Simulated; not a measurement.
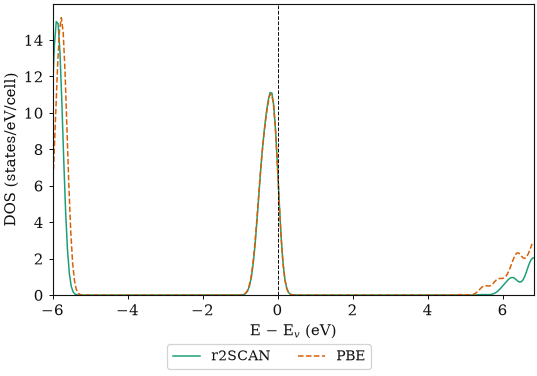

Total densities of states of CsCl, space group Immm (No. 71), 2 atoms in the cell, rocksalt type, shear (xy) strain −3.4%, by two methods on the same cell. The curves are built from the levels of the k mesh with Gaussians 0.3 eV wide, which also blur the band edges. Each is counted from its own valence-band top.

### What changes from one method to the other?

r2SCAN gives a gap of 5.47 eV and PBE gives a gap of 4.91 eV.

Settings. r2SCAN: DFT, r2SCAN, plane waves, PAW, no spin polarisation, 6×6×6 k mesh, 500 eV cutoff. PBE: DFT, PBE, plane waves, PAW, no spin polarisation, 6×6×6 k mesh, 420 eV cutoff, Fermi-Dirac smearing of 0.02 eV.

Wall times with 2 atoms in the input: PBE single point, 2.5 s; r2SCAN single point, 5.5 s. They ran on 4 threads (processor not recorded). The times give a sense of scale, and aren't a controlled comparison. The program was a development build.
